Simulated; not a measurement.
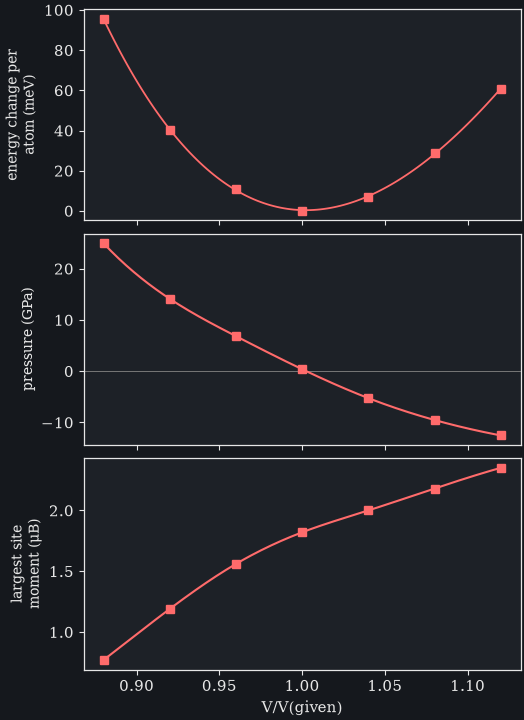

Plotted: energy change per atom, pressure and largest site moment against V/V(given) for Mn, space group I4/mmm (No. 139).

Structure:
```cif
data_structure
_symmetry_space_group_name_H-M 'P 1'
_symmetry_Int_Tables_number 1
_cell_length_a 2.5721
_cell_length_b 2.5721
_cell_length_c 3.4581
_cell_angle_alpha 90.000
_cell_angle_beta 90.000
_cell_angle_gamma 90.000
_cell_volume 22.88
loop_
_atom_site_label
_atom_site_type_symbol
_atom_site_fract_x
_atom_site_fract_y
_atom_site_fract_z
_atom_site_occupancy
Mn1 Mn 0.00000 0.00000 0.00000 1
Mn2 Mn 0.50000 0.50000 0.50000 1
```

Calculation: plane-wave DFT, scalar-relativistic PAW made under PBE with cores redone for the functional, no dispersion; the given relaxed cell is scaled uniformly, energy at zero smearing counts from the unscaled cell, pressure at the given Fermi-Dirac smearing is positive in compression. Level: PBE, spin-polarised. The state reached is antiferromagnetic.

```csv
setting,value
wave cutoff,420 eV
smearing width,0.05 eV
k mesh,14×14×10
```

V(given) is 11.44 Å³/atom.

### What equilibrium volume and bulk modulus follow from the curve?

A third-order Birch–Murnaghan fit gives V0 = 11.46 Å³/atom, B0 = 146 GPa and B′ = 3.7.

### How does the pressure vary with V/V(given)?

It falls from 24.95 GPa at V/V(given) 0.88 to −12.54 GPa at 1.12, and changes sign near 1.00.

### How does the largest site moment vary with V/V(given)?

It rises from 0.77 μB at V/V(given) 0.88 to 2.35 μB at 1.12.

Note: search for a lower magnetic state is off.

Run times: 7 timed runs behind this (PBE equation of state; inputs of 2 atoms) took 17 to 46 s of wall time each (median 19 s), on one thread of Intel Xeon Platinum 8259CL (Skylake/Cascade Lake). Launch command: `dft run input.yaml --threads 1 --pin off --max-ram 3584MiB --backend cpu --events-out ev --progress --plain --runs-dir out`. The hosts were shared with other jobs. The program was a development build.
